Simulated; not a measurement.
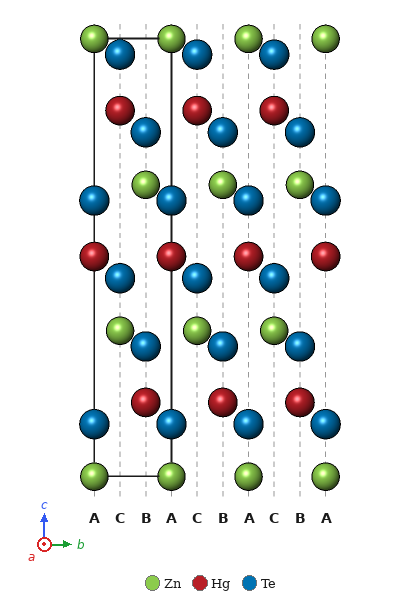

Projection along an edge of the hexagonal mesh, stacking direction c upwards. The dashed lines mark the three columns A (0, 0), B (1/3, 2/3) and C (2/3, 1/3). The sequence starts with the first layer at or above the cell's origin.

The compound is ZnHgTe2, taken as the input geometry of an electronic-structure calculation (not necessarily at equilibrium); the starting structure was generated, so it need not be a known form of this composition.

### Read off the stacking sequence over one period.

Zn(A) – Te(A) – Hg(B) – Te(B) – Zn(C) – Te(C) – Hg(A) – Te(A) – Zn(B) – Te(B) – Hg(C) – Te(C) (twelve layers in 22.03 Å).

### How are the Te layers alone stacked?

Te layers alone: ABCABC, the cubic close-packed type.

### Which positions between or in the Te layers do the other atoms fill?

Hg: three tetrahedral sites; Zn: three tetrahedral sites (per hexagonal cell).

Time and hardware: the HSE06 single point behind this (4 atoms in its input) needed 73 s of wall time on 4 threads of AMD EPYC 7R43 (Zen 3), with a peak memory of 2.5 GiB. The host was shared, and the program was a development build.
